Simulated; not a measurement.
The compound is ZnCdSe₂ (space group R3m, No. 160), taken as the input geometry of an electronic-structure calculation (not necessarily at equilibrium); the starting structure was generated, so it need not be a known form of this composition.

```cif
data_structure
_symmetry_space_group_name_H-M 'R3m:H'
_symmetry_Int_Tables_number 160
_cell_length_a 4.1589
_cell_length_b 4.1589
_cell_length_c 20.5895
_cell_angle_alpha 90.000
_cell_angle_beta 90.000
_cell_angle_gamma 120.000
_cell_volume 308.41
loop_
_atom_site_label
_atom_site_type_symbol
_atom_site_symmetry_multiplicity
_atom_site_Wyckoff_symbol
_atom_site_fract_x
_atom_site_fract_y
_atom_site_fract_z
_atom_site_occupancy
Zn1 Zn 3 a 0.66667 0.33333 0.33293 1
Cd1 Cd 3 a 0.33333 0.66667 0.16850 1
Se1 Se 3 a 0.33333 0.66667 0.29692 1
Se2 Se 3 a 0.00000 0.00000 0.11833 1
```

Describe the stacking along c, with columns A (0, 0), B (1/3, 2/3), C (2/3, 1/3) of the hexagonal mesh.

Zn(A) – Se(A) – Cd(B) – Se(B) – Zn(C) – Se(C) – Cd(A) – Se(A) – Zn(B) – Se(B) – Cd(C) – Se(C) (twelve layers in 20.59 Å).

Se layers alone: ABCABC, the cubic close-packed type.

Cd: three tetrahedral sites; Zn: three tetrahedral sites, counted in one hexagonal cell.

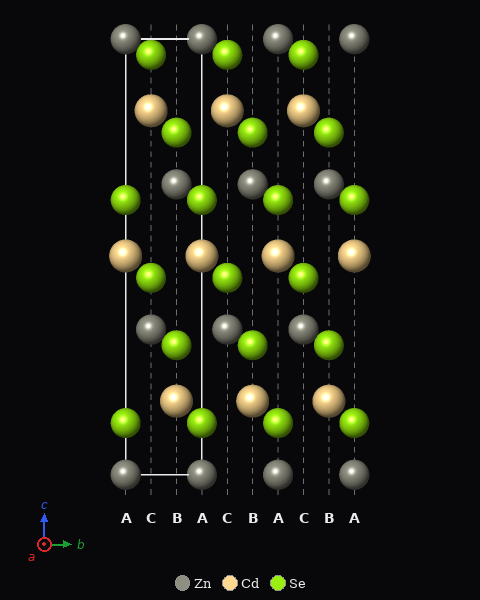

Projection along an edge of the hexagonal mesh, stacking direction c upwards. The dashed lines mark the three columns A (0, 0), B (1/3, 2/3) and C (2/3, 1/3). The sequence starts with the first layer at or above the cell's origin.

Cost: the PBE dynamics run behind this (4 atoms in its input) took 59 s of wall time on 4 threads of Arm Neoverse V1, with a peak memory of 0.52 GiB. Launch command: `dft run input.yaml --threads 4 --pin off --max-ram 3686MiB --backend cpu --events-out ev --progress --plain --runs-dir out`. The host was shared, so the time is rough. The program was a development build.
